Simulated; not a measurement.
**MnAl2O4: density, localisation and related maps**

Input

```
crystal:
  lattice:
    - [0.0, 4.0933241557, 4.0933241557]
    - [4.0933241557, 0.0, 4.0933241557]
    - [4.0933241557, 4.0933241557, 0.0]
  atoms:
    - { symbol: Mn, position: [0.25, 0.25, 0.25], spin: 5.0 }
    - { symbol: Mn, position: [0.0, 0.0, 0.0], spin: 5.0 }
    - { symbol: Al, position: [0.625, 0.625, 0.125] }
    - { symbol: Al, position: [0.125, 0.625, 0.625] }
    - { symbol: Al, position: [0.625, 0.625, 0.625] }
    - { symbol: Al, position: [0.625, 0.125, 0.625] }
    - { symbol: O, position: [0.3907856207, 0.3907856207, 0.3907856207] }
    - { symbol: O, position: [0.8592143793, 0.4223568622, 0.8592143793] }
    - { symbol: O, position: [0.8276431378, 0.3907856207, 0.3907856207] }
    - { symbol: O, position: [0.3907856207, 0.3907856207, 0.8276431378] }
    - { symbol: O, position: [0.8592143793, 0.8592143793, 0.8592143793] }
    - { symbol: O, position: [0.3907856207, 0.8276431378, 0.3907856207] }
    - { symbol: O, position: [0.8592143793, 0.8592143793, 0.4223568622] }
    - { symbol: O, position: [0.4223568622, 0.8592143793, 0.8592143793] }
magnetization:
  spin_polarized: true
kpoints:
  mp_grid: { grid: [5, 5, 5] }
scf:
  occupations: { method: fermi_dirac, width: 0.02 }
hamiltonian:
  xc: r2scan
  pseudopotentials: { kind: paw }
output:
  forces: true
  stress: true
  populations: true
  efg:
    quadrupole_moments_barn: { Mn: 0.33, Al: 0.1466, O: -0.02558 }
    contact_densities: true
  write_density: true
  write_potential: true
  elf: true
  volumetric_format: npy
```

Launched as:

```sh
dft run input.yaml --threads 1 --pin off --max-ram 3072MiB --backend cpu --events-out ev --progress --plain --runs-dir out
```

Below, planes, directions and counts refer to the conventional cell (a = 8.19 Å, b = 8.19 Å, c = 8.19 Å, α = 90.00°, β = 90.00°, γ = 90.00°).

Space group Fd-3m; a cell that goes back to a database of computed crystals (as listed there, or changed since), not necessarily the ambient phase; the SCF solution may not be the lowest one; the program warned that another magnetic order may lie lower; spin-polarised.

All numbers below come from DFT, r2SCAN, plane-wave PAW, default files, scalar-relativistic.

In a PAW calculation such maps are meaningful between the atoms, not at the nuclei.

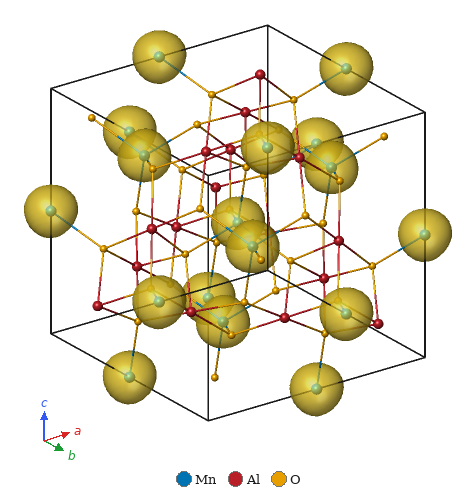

Figure 1. Isosurface of the spin density (up minus down) at +0.4 e/Å³ (yellow), seen at an oblique angle. Sticks mark near contacts.

Where is the spin, and how is it ordered?

The largest spin moments sit on Mn: +3.9 μB (×8) in one cell of 56 atoms, with smaller moments on O (up to +0.05 μB): parallel moments (a ferromagnetic arrangement) in this solution. The cell of the calculation (14 atoms) carries 10.0 μB of net spin moment.

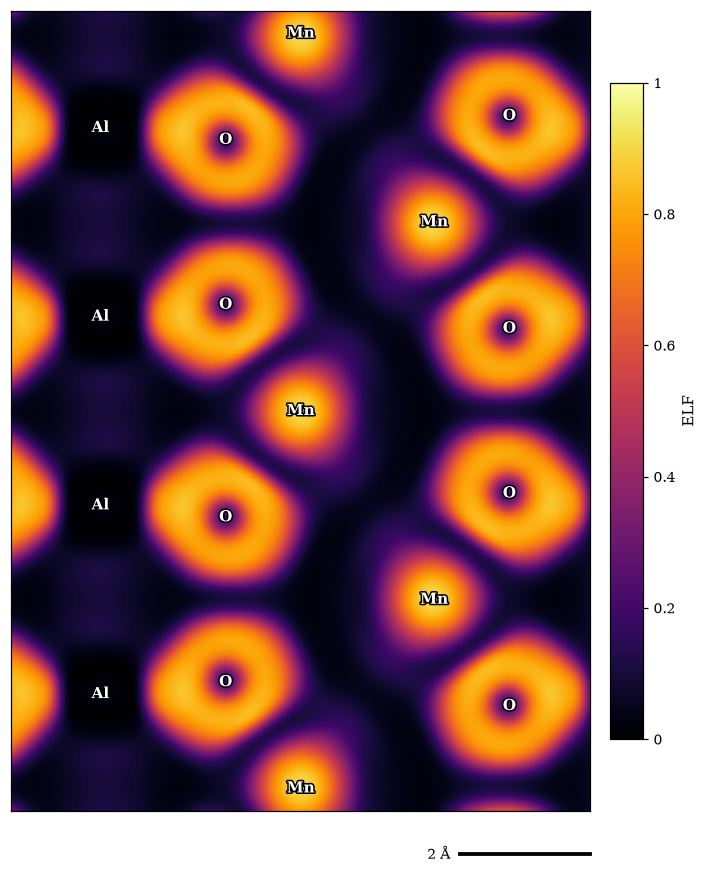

Figure 2. ELF on the (011) plane of the conventional cell.

What does the map show?

- Atoms in the plane: Mn, Al and O.
- Al–O (1.93 Å): the ELF peaks at about 0.85 in the valence shell of O, 0.7 Å from its nucleus, and is about 0.80 at the midpoint.
- Mn–O (2.00 Å): the ELF peaks at about 0.85 in the valence shell of O, 0.6 Å from its nucleus, and is about 0.15 at the midpoint; no shared electron pair shows on this line.
- The features right at Mn lie inside the PAW spheres, where the map follows smoothed inner orbitals and isn't to be read closely.

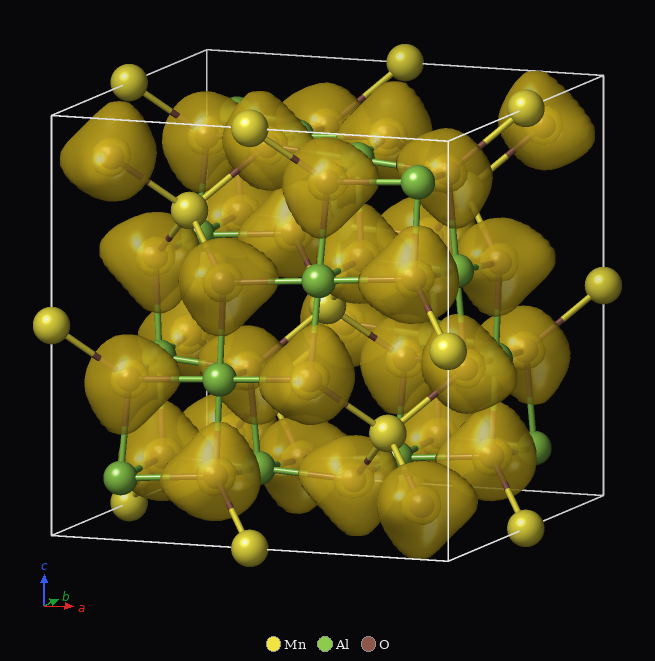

Figure 3. Isosurface of the ELF at 0.7 (yellow), seen slightly off an axis. Only the valence region is drawn (cores and ρ < 0.01 e/Å³ removed). Sticks mark near contacts.

Where are the electrons localised?

At this value the surface marks out 32 regions on O in which the atom's valence shell and bonds are merged, counted in one cell of 56 atoms. Any copies at cell faces, edges or corners count once.

Run time: the run behind this (14 atoms in its input) needed 55 s on one thread of Arm Neoverse V1. The host was shared, and the program was a development build.
